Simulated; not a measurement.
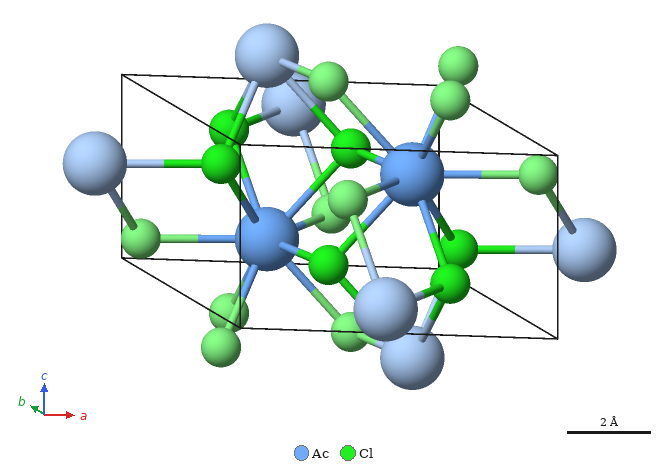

A ball-and-stick picture of a crystal structure, seen slightly off an axis. The conventional unit cell is outlined; an atom on or near a face, edge or corner is repeated at each equivalent position. Atoms outside the box are added where they are bonded to one inside, in fainter colours.

AcCl3, space group P6_3/m (No. 176), a = 7.766 Å, b = 7.766 Å, c = 4.569 Å, α = 90.00°, β = 90.00°, γ = 120.00°. The model was built from a structure type known for this compound. Earlier steps of the study, as a rule a relaxation of our own, may have changed the cell and positions, so they can lie some per cent off the listed ones. The program was used for an electronic-structure calculation on it.

This one geometry was computed with an electronic-structure code (DFT, plane waves, PAW) at five levels of theory: LDA, PBEsol, PBE, r2SCAN and PBE with spin-orbit coupling.

Q: Which level gives the highest pressure at this volume, and what does that say about its equilibrium volume?

A: Highest: PBE (0.0 GPa), r2SCAN (-0.4 GPa) and PBE with spin-orbit coupling (-0.1 GPa), which points to the largest equilibrium volume. Lowest, with the smallest volume: LDA (-3.8 GPa). Levels within 0.5 GPa of each other can't be told apart.

Q: How does the band gap change with the level of theory?

A: LDA: a gap of 4.83 eV on the k-mesh; PBEsol: a gap of 4.94 eV on the k-mesh; PBE with spin-orbit coupling: a gap of 5.05 eV on the k-mesh; PBE: a gap of 5.08 eV, indirect; r2SCAN: a gap of 5.61 eV on the k-mesh.

Q: Collect the results in a table.

A:
| level | cutoff (eV) | k-mesh of the run's cell | gap (eV) | pressure (GPa) |
| --- | --- | --- | --- | --- |
| LDA | 600 | 4×4×6 | 4.83 | -3.8 |
| PBEsol | 600 | 4×4×6 | 4.94 | -2.3 |
| PBE | 600 | 4×4×6 | 5.08 | 0.0 |
| r2SCAN | 600 | 4×4×6 | 5.61 | -0.4 |
| PBE with spin-orbit coupling | 600 | 4×4×6 | 5.05 | -0.1 |

Gaps are taken on the k-mesh or band path of each run.

Wall times with 8 atoms in the input: LDA single point, 13 s; PBEsol single point, 13 s; r2SCAN single point, 25 s; PBE single point, 75 s; PBE single point with spin-orbit coupling, 2.1 min. They ran on 4 threads of Arm Neoverse V1. Launch command: `dft run input.yaml --threads 4 --pin off --max-ram 8192MiB --backend cpu --events-out ev --progress --plain --runs-dir out`. This isn't a like-for-like benchmark. The hosts were shared with other jobs. The program was a development build.
